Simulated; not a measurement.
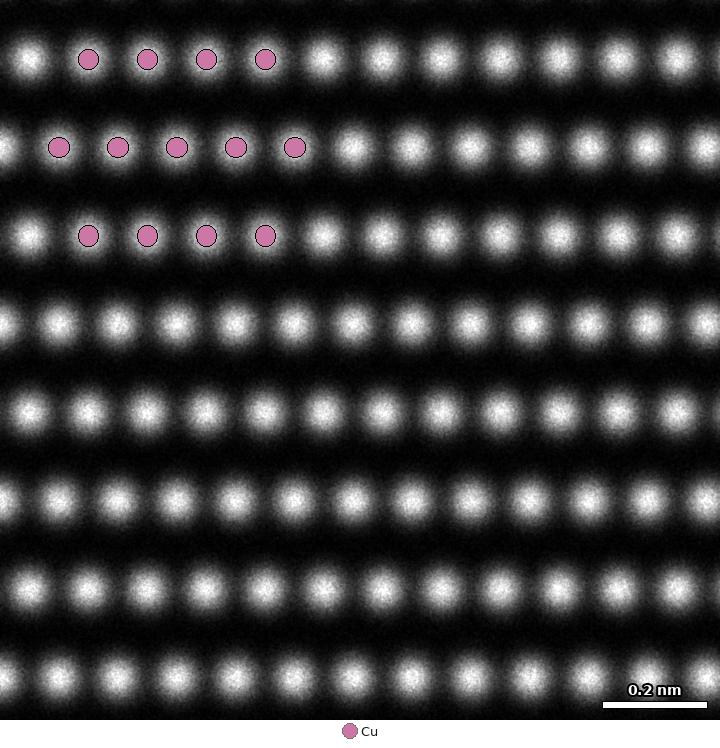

Z-contrast image of Cu (Pm-3m, No. 221) along [221]. Simulation: incoherent imaging, intensity Z^1.6 per atom, probe width 0.62 Å, thin sample. Shot noise was added. Structure used: the geometry relaxed with the program, DFT, revPBE, plane waves (420 eV) with PAW, scalar-relativistic; the starting structure was generated, so it need not be a known form of this composition.

Coloured dots in one corner mark the columns of the model.

### Interpret the image.

The columns repeat on a centred rectangular net of 1.15 × 3.44 Å (plane group c2mm). All columns are alike (Cu). The shortest distance between visible columns is 1.15 Å in projection. Along the beam the structure repeats every 7.29 Å (by the cell; the image doesn't show it).

The revPBE relaxation behind this needed 3.1 s of wall time on 2 threads (processor not recorded). The program was a development build.
